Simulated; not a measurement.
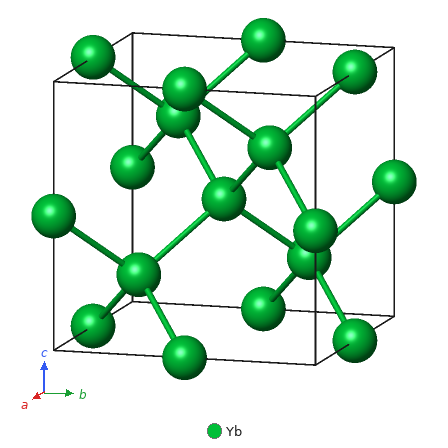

System: Yb, space group Fd-3m (No. 227). The picture shows the conventional cell.

The given structure:
```yaml
crystal:
  lattice:
    - [0.00000, 4.32170, 4.32170]
    - [4.32170, 0.00000, 4.32170]
    - [4.32170, 4.32170, 0.00000]
  atoms:
    - { symbol: Yb, position: [0.12500, 0.12500, 0.12500] }
    - { symbol: Yb, position: [0.87500, 0.87500, 0.87500] }
```

One of the inputs:
```
crystal:
  lattice:
    - [0.0, 4.2632917723, 4.2632917723]
    - [4.2632917723, 0.0, 4.2632917723]
    - [4.2632917723, 4.2632917723, 0.0]
  atoms:
    - { symbol: Yb, position: [0.125, 0.125, 0.125] }
    - { symbol: Yb, position: [0.875, 0.875, 0.875] }
hamiltonian:
  xc: pbe
  pseudopotentials:
    kind: paw
    paw:
      Yb: "pseudopotentials/Yb.paw"
basis:
  ecutwfc: 420
  fft_grid_basis: typed
kpoints:
  mp_grid: { grid: [7, 7, 7], shift: [0, 0, 0] }
magnetization:
  spin_polarized: false
scf:
  occupations: { method: fermi_dirac, width: 0.1 }
  lower_state_search: "off"
output:
  stress: true
  write_density: true
  write_potential: true
  elf: true
  volumetric_format: npy
```

Launched with:
```bash
dft run input.yaml --threads 1 --pin off --max-ram 3584MiB --backend cpu --events-out ev --progress --plain --runs-dir out
```

Method: plane-wave DFT, scalar-relativistic PAW made under PBE with cores redone for the functional, no dispersion; the given relaxed cell is scaled uniformly, energy at zero smearing counts from the unscaled cell, pressure at the given Fermi-Dirac smearing is positive in compression. Level: PBE, no spin polarisation.

```csv
setting,value
wave cutoff,420 eV
smearing width,0.1 eV
k mesh,7×7×7
```

V(given) is 80.72 Å³/atom; the printed pressures vanish at a volume slightly off the minimum of the energy fit, as a finite basis (Pulay stress) and smearing make them.

Describe the result: the energy change per atom and pressure against V/V(given). The V/V(given) takes the values 0.88, 0.92, 0.96, 1.00, 1.04, 1.08, 1.12.

A third-order Birch–Murnaghan fit gives V0 = 82.18 Å³/atom, B0 = 3.3 GPa and B′ = 3.2. The energy change per atom is 18.80 meV at V/V(given) 0.88 and 7.12 meV at 1.12; the lowest computed point is at V/V(given) 1.00 (0.00 meV). The pressure falls from 0.56 GPa at V/V(given) 0.88 to −0.31 GPa at 1.12, and changes sign near 1.01.

```tsv
V/V(given)	energy change per atom (meV)	pressure (GPa)
0.88	18.80	0.56
0.92	8.83	0.36
0.96	2.73	0.18
1.00	0.00	0.02
1.04	0.12	-0.11
1.08	2.64	-0.22
1.12	7.12	-0.31
```

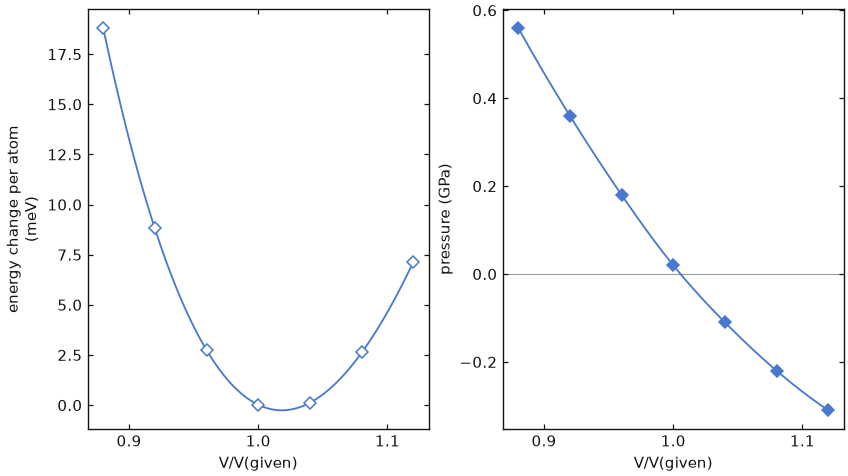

Time and hardware: 7 timed runs behind this (PBE equation of state; inputs of 2 atoms) took 11 to 19 s of wall time each (median 16 s), on one thread of Intel Xeon Platinum 8259CL (Skylake/Cascade Lake). The hosts were shared with other jobs. The program was a development build.
